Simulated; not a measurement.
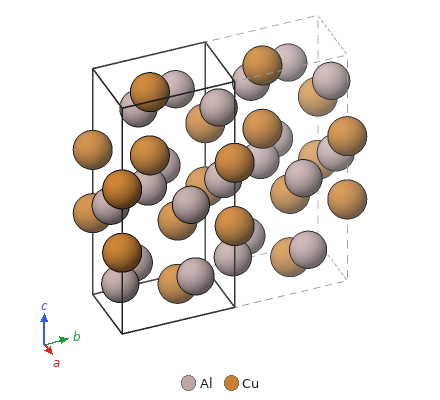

The structure; the drawing may span several cells.

Structure (in its standard cell), the end point of a relaxation with the program, DFT r2SCAN, scalar-relativistic, plane waves, PAW; the starting structure was generated, so it need not be a known form of this composition:

```cif
data_structure
_symmetry_space_group_name_H-M 'P 1'
_symmetry_Int_Tables_number 1
_cell_length_a 5.5882
_cell_length_b 5.5882
_cell_length_c 8.7424
_cell_angle_alpha 90.000
_cell_angle_beta 90.000
_cell_angle_gamma 120.000
_cell_volume 236.43
loop_
_atom_site_label
_atom_site_type_symbol
_atom_site_fract_x
_atom_site_fract_y
_atom_site_fract_z
_atom_site_occupancy
Al1 Al 0.33333 0.27773 0.16667 1
Al2 Al 0.72227 0.05561 0.16667 1
Al3 Al 0.94439 0.66667 0.16667 1
Cu1 Cu 0.33333 0.66667 0.02658 1
Cu2 Cu 0.33333 0.66667 0.30675 1
Al4 Al 0.00000 0.61106 0.50000 1
Al5 Al 0.38894 0.38894 0.50000 1
Al6 Al 0.61106 0.00000 0.50000 1
Cu3 Cu 0.00000 0.00000 0.35992 1
Cu4 Cu 0.00000 0.00000 0.64008 1
Al7 Al 0.66667 0.94439 0.83333 1
Al8 Al 0.05561 0.72227 0.83333 1
Al9 Al 0.27773 0.33333 0.83333 1
Cu5 Cu 0.66667 0.33333 0.69325 1
Cu6 Cu 0.66667 0.33333 0.97342 1
```

Question: Predict the [121] zone-axis pattern (200 kV, kinematic, B = 0.8 Å²).

Answer: The spots form a centred rectangular net whose two shortest vectors correspond to d = 2.79 Å and 2.02 Å, 68.8° apart. They are 2 -1 0 and 1 1 -3. The pattern has symmetry 2mm. The lattice centring (R) removes all reflections that break −h + k + l = 3n.

Strongest reflections with d > 0.80 Å, one of each family (|F|² from tabulated Gaussian fits of the electron scattering factors, times a small damping for the curvature of the Ewald sphere):

| hkl | d (Å) | I (strongest = 100) |
| --- | --- | --- |
| 1 1 -3 | 2.017 | 100 |
| 2 -1 0 | 2.794 | 71 |
| 4 -2 0 | 1.397 | 20 |
| 0 3 -6 | 1.081 | 12 |
| 5 -1 -3 | 0.993 | 10 |
| 6 -3 0 | 0.931 | 9 |

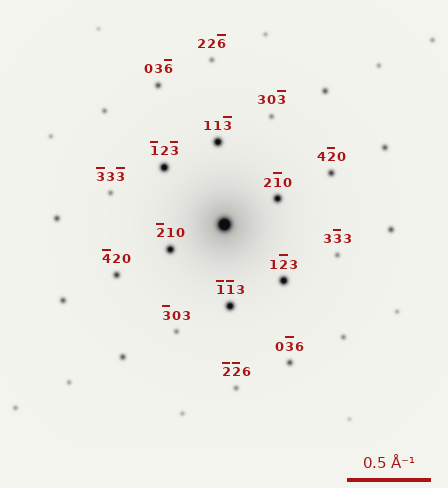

Calculated pattern, seen from the source side with [121] pointing towards the source.

Time and hardware: the r2SCAN cell relaxation behind this (5 atoms in its input) took 4.9 min of wall time on one thread of Arm Neoverse V2, with a peak memory of 0.75 GiB. Command: `dft run input.yaml --threads 1 --pin off --max-ram 2560MiB --backend cpu --events-out ev --progress --plain --runs-dir out`. The host was shared, and the program was a development build.
